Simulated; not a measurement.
# Geometry relaxation of TiCo (part 2 of 2)

The same run, continued: TiCo (R-3m, 2 atoms in the cell); DFT r2SCAN, scalar-relativistic, plane waves, PAW, no spin polarisation; cutoff 500 eV, 18×18×18 k-mesh, Gaussian smearing of 0.1 eV. The structure was built on a prototype by a generator; it need not be a known phase. It belongs to a series of runs on one base structure; here: no spin polarisation.

Geometry of the input (Å; fractional positions):
```
1.5616  1.5616  3.5763
1.5616  3.5763  1.5616
3.5763  1.5616  1.5616
Co 0.0000  0.0000  0.0000
Ti 0.5000  0.5000  0.5000
```

The program's output, continued:
```
SCF iter   1: F=-7635.798712 eV  HF=-7635.798711 eV  |F-HF|=1.93e-6  |Δ(HF+E_count)|=         —  Δρ=1.22e-4  dr2=6.83e-7  dr2_τ=2.48e-6  ethr=7.98e-9  ⟨swp⟩=3.9  Hψ=83032  notcnv=0
preconditioner: auto → none  [metal: Δε(μ)=0.002 eV  Ē_g=4.278 eV  σ=0.100 eV  W_gap=0.01  n_scr=8 (ndim 8)  ℏωp=26.0 eV  f_vac=0.000  D(μ)=1.90/eV (n_scr^D=22)]
SCF iter   2: F=-7635.798713 eV  HF=-7635.798712 eV  |F-HF|=4.70e-7  |Δ(HF+E_count)|=   1.59e-6  Δρ=5.77e-5  dr2=1.92e-7  dr2_τ=1.42e-7  ethr=2.36e-9  ⟨swp⟩=2.1  Hψ=16215  notcnv=0
SCF iter   3: F=-7635.798712 eV  HF=-7635.798713 eV  |F-HF|=3.53e-7  |Δ(HF+E_count)|=   5.40e-7  Δρ=3.22e-5  dr2=4.05e-7  dr2_τ=1.64e-8  ethr=6.63e-10  ⟨swp⟩=2.0  Hψ=19485  notcnv=0
SCF iter   4: F=-7635.798710 eV  HF=-7635.798713 eV  |F-HF|=3.29e-6  |Δ(HF+E_count)|=   1.45e-7  Δρ=1.23e-4  dr2=3.64e-6  dr2_τ=4.40e-8  ethr=6.63e-10  ⟨swp⟩=2.0  Hψ=15789  notcnv=0  recentre
SCF iter   5: F=-7635.798713 eV  HF=-7635.798713 eV  |F-HF|=6.96e-9  |Δ(HF+E_count)|=   1.89e-7  Δρ=6.37e-6  dr2=2.03e-9  dr2_τ=1.76e-9  ethr=6.63e-10  ⟨swp⟩=2.0  Hψ=14662  notcnv=0
SCF iter   6: F=-7635.798713 eV  HF=-7635.798713 eV  |F-HF|=8.37e-11  |Δ(HF+E_count)|=   7.36e-9  Δρ=1.98e-6  dr2=6.42e-10  dr2_τ=2.27e-10  ethr=6.99e-12  ⟨swp⟩=2.0  Hψ=19330  notcnv=0
SCF iter   7: F=-7635.798713 eV  HF=-7635.798713 eV  |F-HF|=3.00e-11  |Δ(HF+E_count)|=  3.52e-10  Δρ=5.37e-7  dr2=3.11e-11  dr2_τ=4.68e-12  ethr=2.21e-12  ⟨swp⟩=2.2  Hψ=14998  notcnv=0
SCF iter   8: F=-7635.798713 eV  HF=-7635.798713 eV  |F-HF|=1.82e-12  |Δ(HF+E_count)|=  4.64e-11  Δρ=1.14e-7  dr2=1.49e-12  dr2_τ=2.97e-13  ethr=1.00e-12  ⟨swp⟩=5.3  Hψ=44511  notcnv=0
SCF 5 converged in 8 iterations: F = -7635.798713 eV  dr2 = 1.49e-12
relax step   5: F+E_penalty+E_count = -7635.79871264 eV  Δ(F+E_penalty+E_count) = +3.631e-4 eV  max|allowed force component| = 6.101e-29 eV/Å  Δτ_max = 0.0000 Å  P = +0.007 GPa  Ω = 26.542 Å³  stress off target by 1.73e-2 GPa  SCF on the basis re-selected at this cell (its energy is not comparable with the rows above)  (8 SCF iters)
```

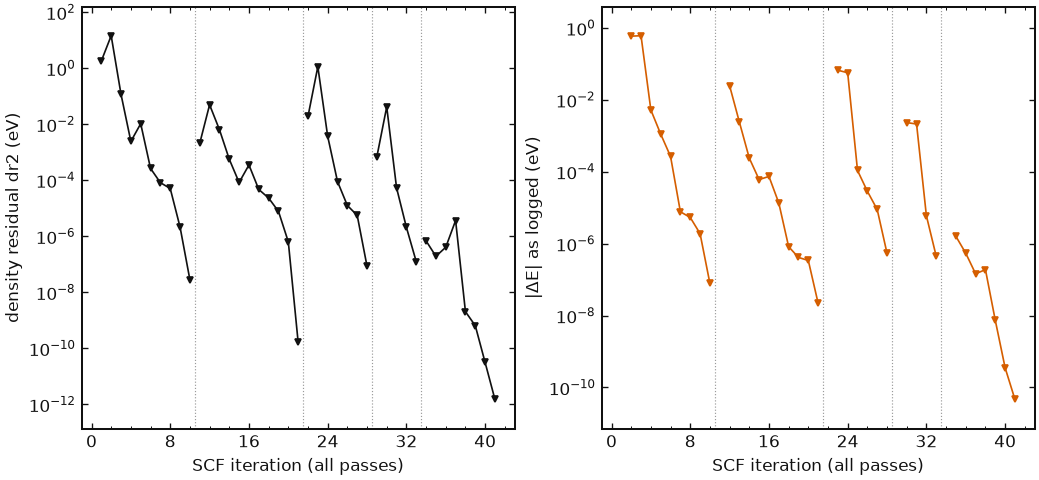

**Figure 1.** Convergence of the self-consistent field: density residual dr2 and size of the energy change against the SCF iteration. The dotted lines part the SCF passes of the relaxation: geometry steps, rejected trials and re-solves on a re-selected basis. The 5 passes take 5 to 11 iterations each, 41 in all.

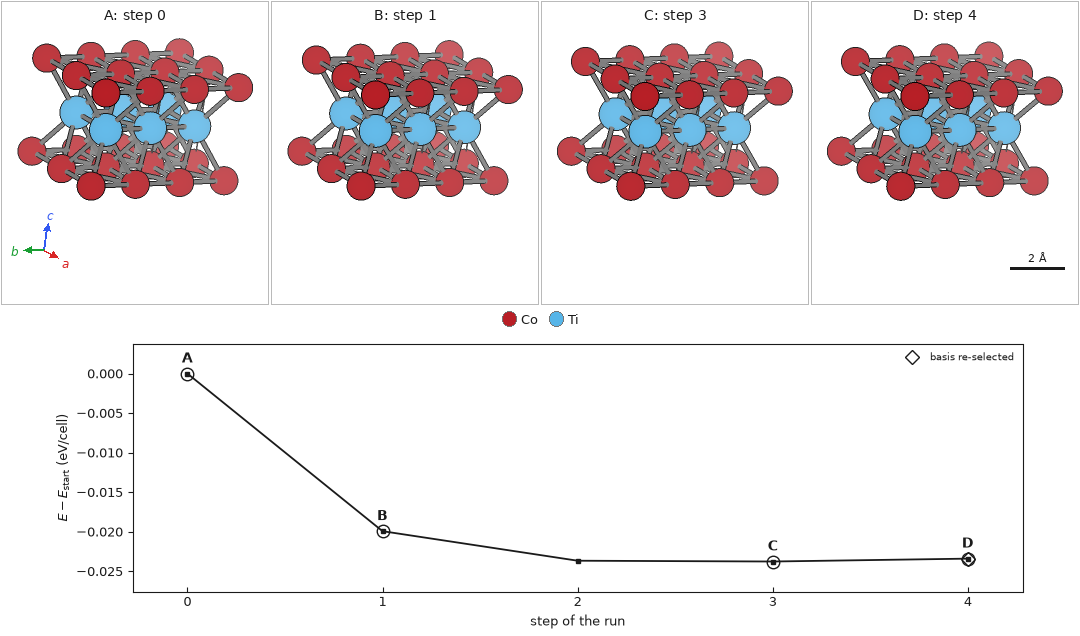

**Figure 2.** Frames of the relaxation (ball-and-stick view of the reduced cell, repeated 2 × 3 × 1, seen slightly off an axis) above the curves, on which the letters mark them (the first geometry is step 0 here and step 1 in the log).

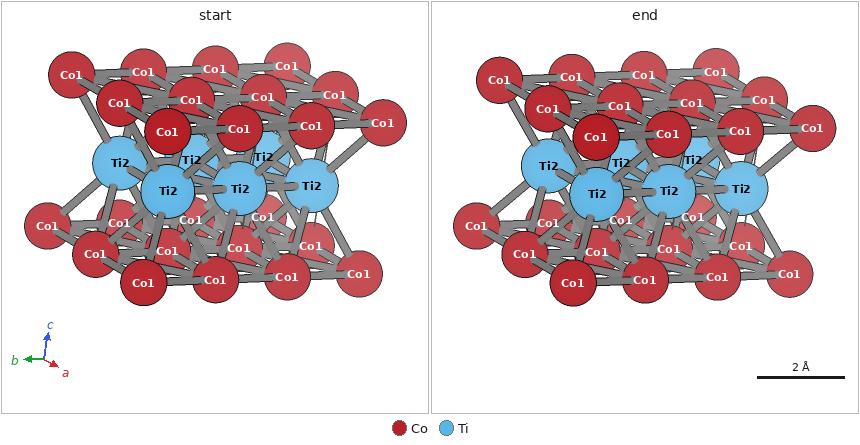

**Figure 3.** Before (left) and after (right) the relaxation, at one scale (ball-and-stick view of the reduced cell, repeated 2 × 3 × 1, seen slightly off an axis). After 3 geometry steps the energy has fallen by 23.8 meV per cell of the calculation. All forces vanish by symmetry, so only the cell relaxes. Pressure: −4.48 GPa at the start and 0.01 GPa at the end. No atom moves by more than 0.005 Å relative to the cell. Cell: a = b 2.849 → 2.863 Å (+0.5 %), c 4.203 → 4.089 Å (−2.7 %), α 70.2° → 69.5°, β 70.2° → 69.5°. Volume −2.4 %. Among the contacts that change: Co1–Ti2 2.539 → 2.496 Å, Co1–Co1 2.849 → 2.863 Å, Ti2–Ti2 2.849 → 2.863 Å. The space group stays R-3m (No. 166). A last SCF at the same geometry on a re-selected plane-wave basis shifts the energy by +0.4 meV per cell of the calculation. (Atoms are counted from 1 in the order of the input.)

```
basis re-selected at this cell: Δ(F+E_penalty+E_count) = +3.631e-4 eV, ΔP = -0.013 GPa vs the last step (what re-selecting the basis moved, of the pressure what is left beyond the Pulay correction that the steps carried, after the strain that the cell walked since its last selection, with what the two solves' SCF thresholds leave and, on support functions, any second-order correction that the steps lacked; it is no measure of the basis error at this ecutwfc). The dense FFT grid was sized anew with the basis: this SCF ran on 24×30×24 points, the steps before it on 24×32×24, so part of this shift can come from that change (see relax.cell in the input reference). This SCF's stress stands 1.73e-2 GPa from its target on what of the cell is left free (relax.cell.stress_tol is 5.00e-2 GPa) and its largest allowed force component is 6.10e-29 eV/Å (relax.f_tol is 1.00e-2 eV/Å): within both
SCF converged after 8 iterations
Free energy (F): -7635.798713 eV
Harris-Foulkes:  -7635.798713 eV  (|F-HF|=1.82e-12)
Internal energy: -7635.789219 eV  (E = F + TS)
E sigma→0 (E₀):  -7635.793966 eV
Entropy (-TS):   -0.009494 eV (-4.747 meV/atom)
Fermi energy:    16.408021 eV
--- Per-component energies (eV) ---
  E_band       = -435.843614
  E_kinetic    = 732.528341
  E_local      = -3933.225095  (includes V_loc(G=0)·N_el)
  E_nonlocal   = 464.421914
  E_hartree    = 1666.610701
  E_xc         = -251.530638
  E_vxc        = -364.536112  (∫ρ·V_xc dr)
  E_paw        = -2582.735519  (= ΣΔE_a)
  E_vpaw       = -692.409100  (= ΣTr[D̂ρ^β])
  E_aug_tail   = 0.000132  (compensation charges beyond the density's cutoff)
  E_vtau       = 24.154945  (kinetic-family band-sum trace: ∫τ·v_τ [+ j·A + Jᵃ·Aᵃ] dr)
  E_ewald      = -3731.310391
  E_core_change = -0.548663  (= ΣΔE_core)
  E_smearing   = -0.009494  (= −TS)
  E_closure    = -0.000000  (closes the sum)
  Σ components = -7635.798713   (vs F -7635.798713, Δ=0.00e0)
--- Forces (eV/Å), atoms counted from 1 ---
  atom   1  Co    -0.00000000    -0.00000000     0.00000000
  atom   2  Ti    -0.00000000     0.00000000     0.00000000
  max |Σ_I F_I| component: 1.47e-28 eV/Å
--- Stress (GPa, compression-positive) ---
        0.007246      -0.010099      -0.010099
       -0.010099       0.007246      -0.010099
       -0.010099      -0.010099       0.007246
  P = ⅓ Tr σ = 0.0072 GPa (0.072 kbar)
--- Band table (eV; the first three rows and the last of 580) ---
  k-point 0: bands = ["-81.8826", "-43.9191", "-43.6103", "-43.6103", "-42.7595", "-18.0212", "-17.6081", "-17.6081", "8.5110", "12.5660", "14.3432", "14.3432", "14.7697", "14.7697", "17.2099", "18.2807", "18.2807", "19.5697", "19.8386"]
  k-point 1: bands = ["-81.8825", "-43.9190", "-43.6126", "-43.6108", "-42.7556", "-18.0189", "-17.6278", "-17.6125", "8.6080", "12.6229", "14.3309", "14.3645", "14.7220", "14.8030", "17.2201", "18.1900", "18.3226", "18.9161", "19.7926"]
  k-point 2: bands = ["-81.8820", "-43.9186", "-43.6192", "-43.6120", "-42.7446", "-18.0125", "-17.6843", "-17.6253", "8.8944", "12.7876", "14.2963", "14.4257", "14.5894", "14.9000", "17.2191", "17.9087", "18.3349", "18.4481", "19.6589"]
  k-point 579: bands = ["-81.8826", "-43.9571", "-43.6103", "-43.6103", "-42.7160", "-18.0675", "-17.6115", "-17.6115", "10.9867", "11.7472", "14.8527", "14.9826", "14.9826", "15.3218", "15.3218", "17.3249", "17.3249", "17.5818", "18.9775"]
--- Relaxed structure (4 steps of the walk, 4 accepted, 1 SCFs on fresh bases) ---
  F+E_penalty+E_count = -7635.79871264 eV   max|allowed force component| = 6.101e-29 eV/Å   (the final SCF, on the basis selected at the relaxed cell)
  cell:  # Å, volume = 26.5425 Å³
    - [1.4847371043475734, 1.4847371043475734, 3.5088683341217783]
    - [1.4847371043475734, 3.5088683341217783, 1.4847371043475734]
    - [3.5088683341217783, 1.4847371043475734, 1.4847371043475734]
  atoms:
    - { symbol: Co, position: [1.3625851272096282e-33, -2.2860746704910586e-33, 6.455995774431176e-34] }
    - { symbol: Ti, position: [0.5, 0.4999999999999996, 0.49999999999999994] }
```

Trajectory as extended XYZ (Å, eV, eV/Å), 5 frames, from step=1 to step=5:
```
2
Lattice="1.5616 1.5616 3.5763 1.5616 3.5763 1.5616 3.5763 1.5616 1.5616" Properties=species:S:1:pos:R:3:forces:R:3 step=1 energy=-7635.77531 pressure_GPa=-4.48
Co    0.0000    0.0000    0.0000    0.0000   0.0000   0.0000
Ti    3.3498    3.3498    3.3498    0.0000   0.0000   0.0000
2
Lattice="1.5188 1.5188 3.5335 1.5188 3.5335 1.5188 3.5335 1.5188 1.5188" Properties=species:S:1:pos:R:3:forces:R:3 step=2 energy=-7635.79524 pressure_GPa=-1.10
Co    0.0000    0.0000    0.0000    0.0000   0.0000   0.0000
Ti    3.2856    3.2856    3.2856    0.0000   0.0000   0.0000
2
Lattice="1.4793 1.4793 3.5059 1.4793 3.5059 1.4793 3.5059 1.4793 1.4793" Properties=species:S:1:pos:R:3:forces:R:3 step=3 energy=-7635.79898 pressure_GPa=0.02
Co    0.0000    0.0000    0.0000    0.0000   0.0000   0.0000
Ti    3.2323    3.2323    3.2323    0.0000   0.0000   0.0000
2
Lattice="1.4847 1.4847 3.5089 1.4847 3.5089 1.4847 3.5089 1.4847 1.4847" Properties=species:S:1:pos:R:3:forces:R:3 step=4 energy=-7635.79908 pressure_GPa=0.02
Co    0.0000    0.0000    0.0000    0.0000   0.0000   0.0000
Ti    3.2392    3.2392    3.2392    0.0000   0.0000   0.0000
2
Lattice="1.4847 1.4847 3.5089 1.4847 3.5089 1.4847 3.5089 1.4847 1.4847" Properties=species:S:1:pos:R:3:forces:R:3 step=5 energy=-7635.79871 pressure_GPa=0.01
Co    0.0000    0.0000    0.0000    0.0000   0.0000   0.0000
Ti    3.2392    3.2392    3.2392    0.0000   0.0000   0.0000
```

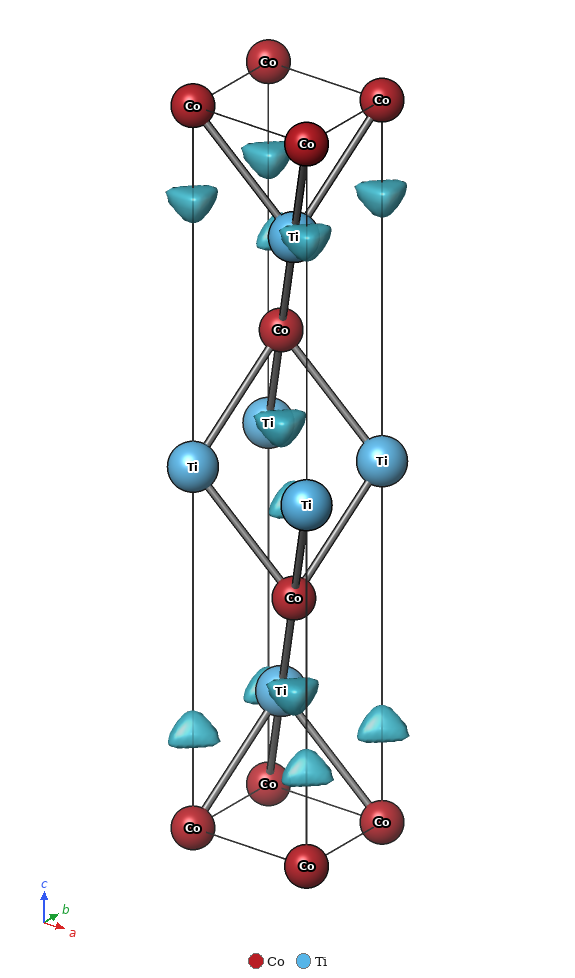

**Figure 4.** Isosurface of the ELF at 0.55 (cyan), seen slightly off an axis. Core shells and regions of very low density are left out. Sticks mark near contacts. The outline is the cell set on symmetry axes. Profiles from the grid: Ti–Co (2.50 Å): the ELF is about 0.25 at the midpoint; no shared electron pair. The plotted fields are those of the smooth pseudo-waves, so they aren't physical inside the PAW spheres.

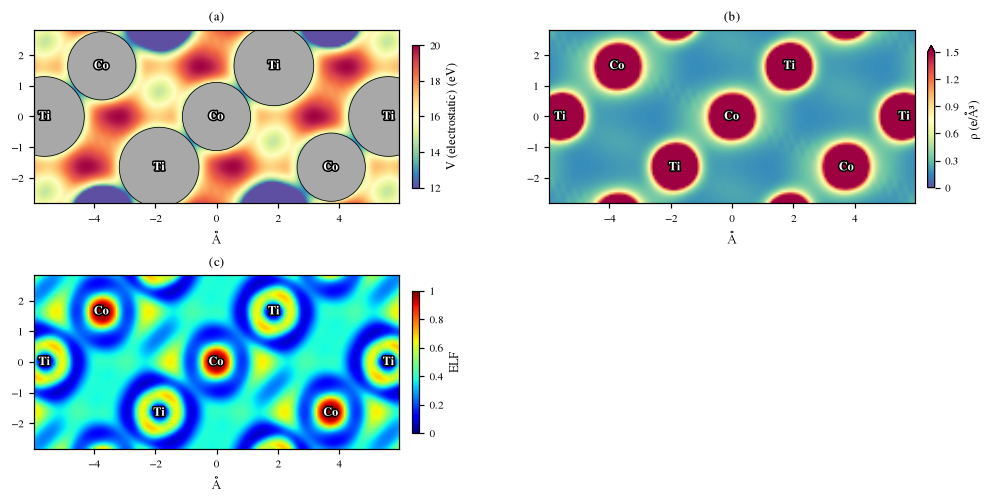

**Figure 5.** (a) electrostatic potential energy of an electron; (b) valence electron density; (c) ELF on the (110) plane of the conventional cell. Grey discs, where drawn, cover atomic cores. Atoms in the plane: Co and Ti. Ti–Co (2.50 Å): ρ at the midpoint is about 0.33 e/Å³; the ELF is about 0.25 at the midpoint (no shared electron pair). Away from the nuclei the density in this plane falls to 0.17 e/Å³ at its lowest.The strong features right at Co and Ti lie inside the PAW spheres (semicore, d or f shells) and say nothing about bonding. Outside the cores the potential energy rises away from the atoms and is highest about 1.7 Å from the nearest atoms; outside the discs it spans about 7 eV, and its zero is arbitrary.

The r2SCAN cell relaxation behind this (2 atoms in its input) needed 1.7 min (wall time) on one thread of Intel Xeon 6975P-C (Granite Rapids), with a peak memory of 0.74 GiB. Command: `dft run input.yaml --threads 1 --pin off --max-ram 2560MiB --backend cpu --events-out ev --progress --plain --runs-dir out`. The host was shared with other jobs. The program was a development build.
